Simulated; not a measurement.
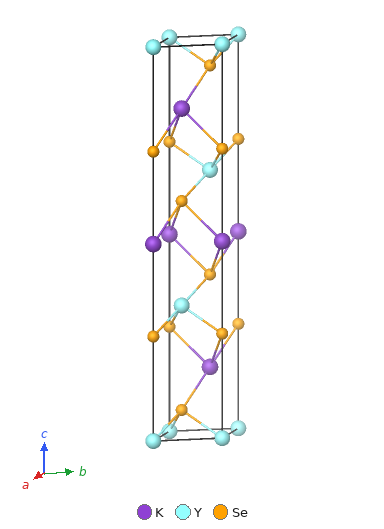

A ball-and-stick rendering, viewed slightly off an axis. Lines trace the edges of the conventional unit cell. Cell: a = 4.21 Å, b = 4.21 Å, c = 23.23 Å, α = 90.00°, β = 90.00°, γ = 120.00°.

Where the cell comes from: a generated cell, made by putting these elements into a known structure type (the compound may or may not exist in this form). No relaxation was applied. The program was used for an electronic-structure calculation on it.

Caption:

Chemical formula KYSe2. It is rhombohedral (trigonal R), space group R-3m (No. 166). This arrangement goes by the name α-NaFeO₂ type. The cell has 12 atoms, namely 3 K, 3 Y, 6 Se. K is linked to six Se in a distorted octahedral arrangement at about 3.3 Å. Each Y atom is coordinated by six Se in an octahedral arrangement at about 2.9 Å. The Se atoms are each bonded to three K and three Y in a distorted octahedral arrangement (about 3.3 Å to K, 2.9 Å to Y). With all bonds counted the structure is a three-dimensional framework. Leaving out the bonds to K, what remains is YSe2 layers parallel to (001).

Computational set-up: DFT, PAW plane waves, r2SCAN, plane-wave cutoff 500 eV, k-points about 0.26 Å⁻¹ apart, Fermi-Dirac smearing of 0.046 eV, no spin polarisation.

What does the calculation say: metal or gapped?

A semiconductor at this level, with a gap of 2.41 eV on the k-mesh.

Give the Bader charge of each element.

K +0.81 e; Y +1.99 e; Se -1.40 e.

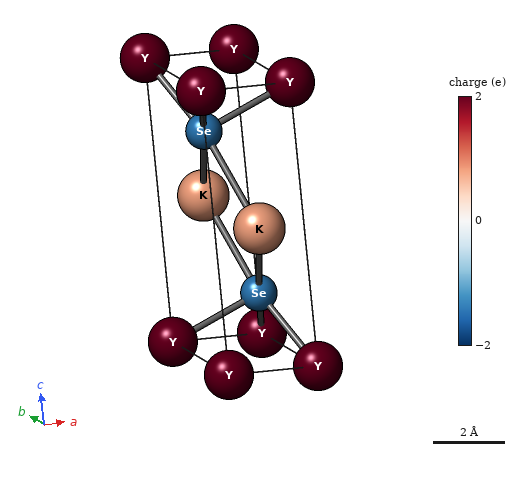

The atoms coloured by those charges. The run's cell of 4 atoms is drawn, so axes and origin can differ from the first picture.

Are forces and stress small enough to call this relaxed?

No. All forces vanish to within 0.01 eV/Å. The pressure is -0.8 GPa, so the cell would contract.

Timing: the run behind this (4 atoms in its input) took 33 s of wall time on one thread (processor not recorded). The program was a development build.
